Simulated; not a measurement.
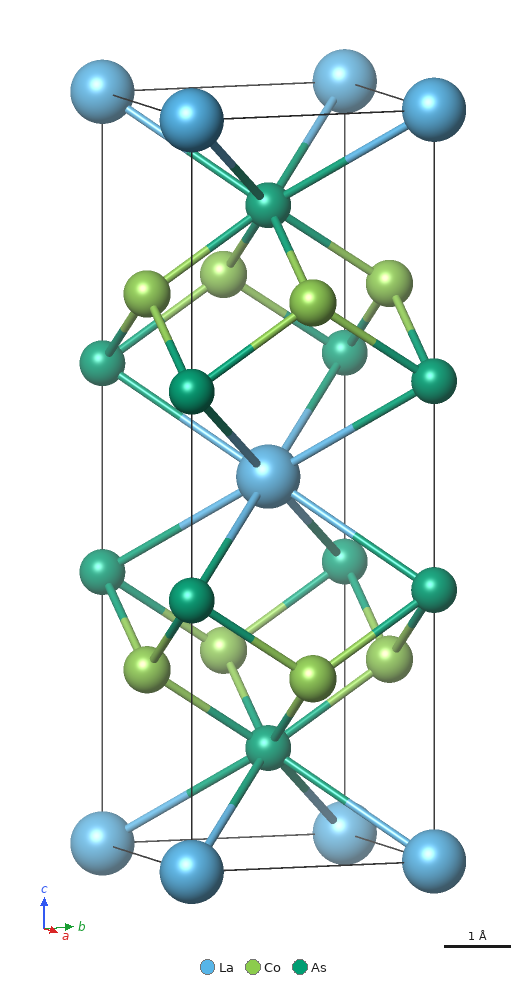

Crystal structure, ball-and-stick style, seen slightly off an axis. The edges of the conventional unit cell are marked. Cell: a = 3.95 Å, b = 3.95 Å, c = 11.59 Å, α = 90.00°, β = 90.00°, γ = 90.00°.

About the cell: it is a generated cell, made by putting these elements into a known structure type (the compound may or may not exist in this form), and it is unrelaxed. A calculation with the program used it as input.

Question: In words:

Answer: The stoichiometry is LaCo2As2. Its lattice is body-centred tetragonal, its space group I4/mmm (No. 139). Prototype: ThCr₂Si₂ type. With Z = 2, the cell contains 2 La, 4 Co, 4 As. Each La has eight As in a distorted cubic arrangement at about 3.2 Å. The coordination shell of Co holds four As in a tetrahedral arrangement at about 2.4 Å. Each As atom has four La and four Co (about 3.2 Å to La, 2.4 Å to Co) around it. The bonds build a three-dimensional framework.

The calculation used an electronic-structure code, DFT, PAW plane waves, PBE, spin-orbit, with E_cut = 420 eV, k-points about 0.28 Å⁻¹ apart, Fermi-Dirac smearing of 0.1 eV, no moments seeded, so the run stays non-magnetic, spinor wavefunctions.

Question: Predict the gap.

Answer: No gap: in this calculation bands cross the Fermi level.

Question: How charged are the atoms, by the Bader scheme?

Answer: La +1.43 e; Co +0.03 e; As -0.74 e.

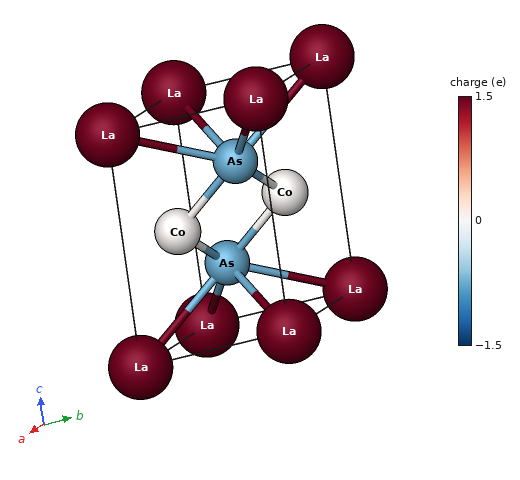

The atoms coloured by those charges. The run's cell of 5 atoms is drawn, so axes and origin can differ from the first picture.

Question: Does the calculation find this structure at rest?

Answer: No. The largest force is 0.37 eV/Å, on As. The pressure is -3.5 GPa, so the cell would contract.

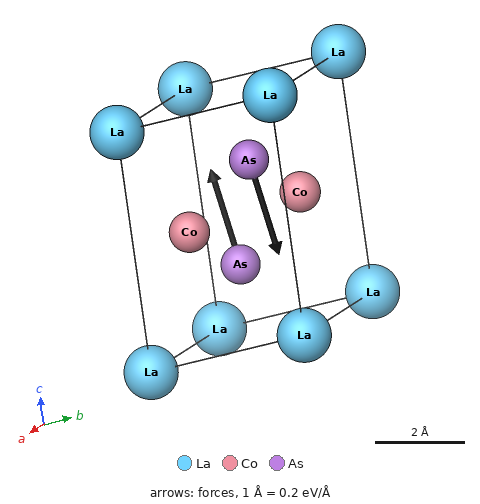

The forces as arrows. The run's cell of 5 atoms is drawn, so axes and origin can differ from the first picture.

Cost: the run behind this (5 atoms in its input) needed 1.9 min of wall time on 2 threads (processor not recorded). The program was a development build.
